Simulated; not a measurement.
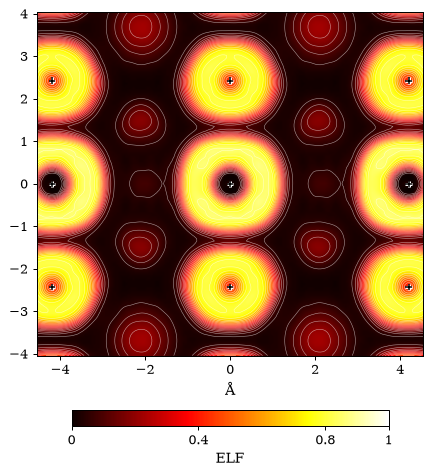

The ELF on a plane through atoms (crosses mark nuclei in the plane).

Level of theory: DFT PBE, scalar-relativistic, plane waves, PAW.

Candidates:
A. LaSi2Ir2, a = 4.14 Å, b = 4.14 Å, c = 10.37 Å, α = 90.00°, β = 90.00°, γ = 90.00°. Space group I4/mmm; started from the ThCr2Si2 prototype; computed without spin polarisation.
B. LaF3, a = 4.20 Å, b = 7.38 Å, c = 4.20 Å, α = 90.00°, β = 120.00°, γ = 90.00°. Space group Pm; started from the LaF3 prototype; changed on purpose from its base cell (atom 3 (F) moved 0.12 A along x); not relaxed (largest force 0.8 eV/Å).

> Which candidate gave the map?

Candidate B: LaF3 on the (001) plane of the conventional cell, which holds La and F. La–F (2.43 Å): the ELF is about 0.25 at the midpoint and 0.15 at its lowest between the atoms (a closed-shell, largely ionic contact).

Of two timed runs behind this (PBE single point; inputs of 5 to 8 atoms), the shorter took 3.8 s of wall time and the longer 82 s, on 4 threads of AMD EPYC (Zen 3) or AMD EPYC 9B45 (Zen 5). The hosts were shared, so the times are rough. The program was a development build.
